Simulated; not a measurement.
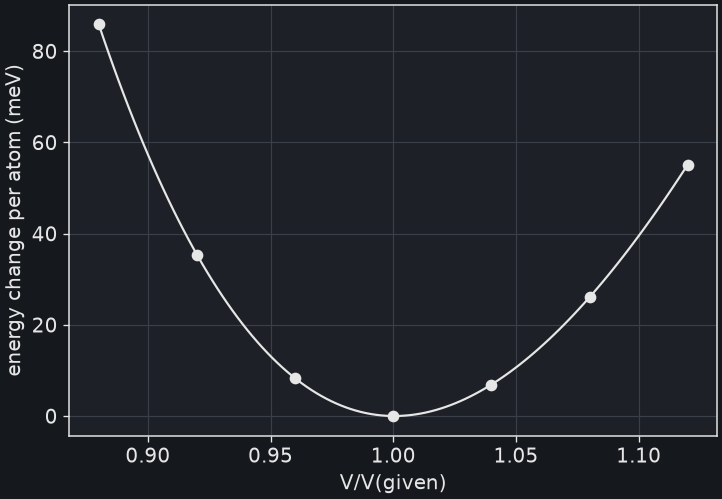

The plot gives the computed energy change per atom against V/V(given).

How it was computed, with an electronic-structure code: plane-wave DFT, scalar-relativistic PAW made under PBE with cores redone for the functional, no dispersion; the given relaxed cell is scaled uniformly, energy at zero smearing counts from the unscaled cell, pressure at the given Fermi-Dirac smearing is positive in compression. Level: r2SCAN, no spin polarisation.

> For which of these solids was it computed?
A. Lu, P6_3/mmc (No. 194), 29.1 Å³/atom
B. Rb, P6_3/mmc (No. 194), 95.4 Å³/atom
C. Bi, Fd-3m (No. 227), 47.4 Å³/atom

C, Bi: energy change per atom from 0.00 meV to 85.87 meV, V0 47.39 Å³/atom, B0 31.9 GPa. The others give: Rb, energy change per atom from 0.00 meV to 14.15 meV, V0 95.55 Å³/atom, B0 2.64 GPa; Lu, energy change per atom from 0.00 meV to 61.68 meV, V0 29.01 Å³/atom, B0 43 GPa.

Cost: 21 timed runs behind this (r2SCAN equation of state; inputs of 2 to 4 atoms) took 10 s to 1.7 min of wall time each (median 20 s), on one thread of Intel Xeon Platinum 8259CL (Skylake/Cascade Lake). The hosts were shared, and the program was a development build.
